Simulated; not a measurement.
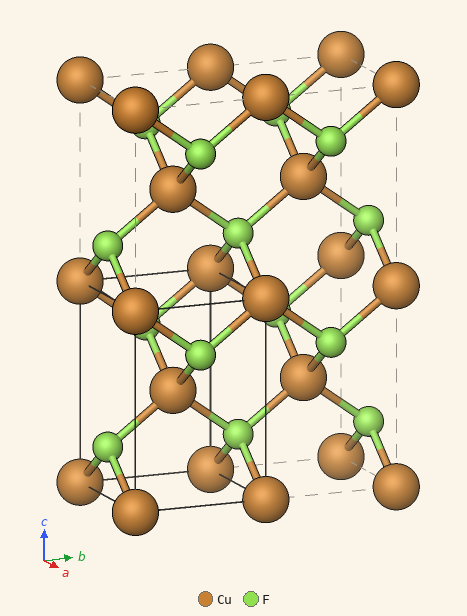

The crystal in a ball-and-stick representation, seen slightly off an axis. A block of 1×2×2 cells is shown, with one conventional unit cell in solid outline.

CuF, space group I-4m2 (No. 119), a = 3.38 Å, b = 3.38 Å, c = 4.93 Å, α = 90.00°, β = 90.00°, γ = 90.00°.

Calculation details: DFT, PBE, plane waves, PAW; a kinetic-energy cutoff of 420 eV, k-points about 0.23 Å⁻¹ apart, Fermi-Dirac smearing of 0.02 eV, no spin polarisation.

> What is the electronic character?

No gap: in this calculation bands cross the Fermi level.

> State the hydrostatic pressure.

The computed pressure is 1.9 GPa (compressed: it would expand).

Source of the structure: a structure type filled with these elements by a generator (whether the compound takes this form wasn't checked). The cell was then strained or its atoms displaced on purpose. A calculation with the program used it as input.

Timing: the PBE single point behind this (2 atoms in its input) took 1 s of wall time on 4 threads (processor not recorded). The command was `dft run input.yaml --threads 4 --pin off --max-ram 3686MiB --backend cpu --events-out ev --progress --plain --runs-dir out`. The program was a development build.
